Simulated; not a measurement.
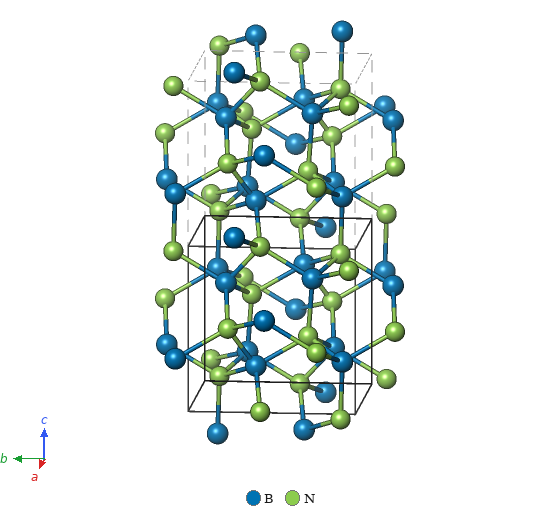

BN (space group Pa-3, No. 205): the end point of a relaxation with the program, DFT PBE, scalar-relativistic, plane waves, PAW; the starting structure was generated, so it need not be a known form of this composition.

Bonds are taken as B–N below 1.9 Å; no other contact counts. Atoms with one bond or none are removed and atoms with two bonds are replaced by edges, until no such atom is left.

### What kind of net remains, and which atoms are its nodes?

A uninodal 4-connected, three-periodic net: B and N are 4-connected nodes.

### Is the net interpenetrated?

It is a single net, without interpenetration.

### How many nodes does the smallest cycle have?

Six.

### Give the first ten terms of the coordination sequence (nodes one, two, three … edges away).

B and N: 4, 12, 27, 49, 77, 109, 148, 194, 244, 301.

Time and hardware: the PBE cell relaxation behind this (16 atoms in its input) needed 6.2 s of wall time on one thread of Intel Xeon Platinum 8559C (Emerald Rapids), with a peak memory of 0.45 GiB. The host was shared with other jobs. The program was a development build.
